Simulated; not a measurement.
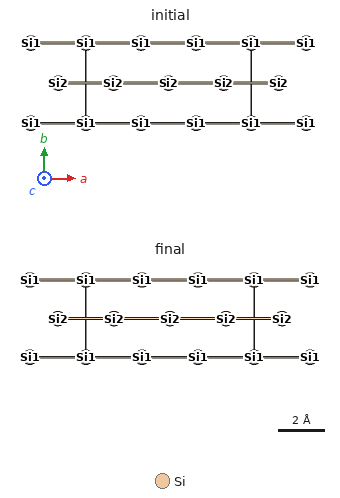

The structure of a free-standing layer of Si (a generated structure, set up in Pmmn) before (top) and after (bottom) a relaxation, at one scale.

A ball-and-stick model of the 3 × 1 repeat of the cell, outlined in the plane, without the vacuum, seen along the c axis.

The calculation used DFT PBE, scalar-relativistic, plane waves, PAW. Settings: plane-wave cutoff 420 eV; k-point mesh 22 × 16 × 1; occupations gaussian; smearing width 0.1 eV; no spin polarisation; cell and atoms relaxed; force threshold 0.01 eV/Å; at most 80 steps.

> Summarise the run.

The largest moves relative to the cell and the layer's centre, 0.017 Å, are those of Si1 and Si2. Si1 goes along the normal (+c). In the plane the drawn cell goes a 7.212 → 7.337 Å (+1.7 %), b 3.498 → 3.370 Å (−3.6 %). Some distances before and after: Si1–Si1 2.404 → 2.446 Å. After 5 accepted moves (7 points after the start) the energy has fallen by 18.0 meV per cell of the calculation. Largest force component: 0.019 eV/Å at the start, 0.0002 eV/Å at the end. The line search rejected the trial step at point 3 of the run, counted from 0. At 1 point the geometry stayed and the basis and grid were re-selected for the new cell (energy shift of less than 0.05 meV per cell of the calculation at most each time).

Time and hardware: the PBE cell relaxation behind this (2 atoms in its input) took 3.1 min of wall time on one thread of Intel Xeon Platinum 8259CL (Skylake/Cascade Lake), with a peak memory of 0.65 GiB. The command was `dft run input.yaml --threads 1 --pin off --max-ram 2048MiB --backend cpu --events-out ev --progress --plain --runs-dir out`. The host was shared with other jobs. The program was a development build.
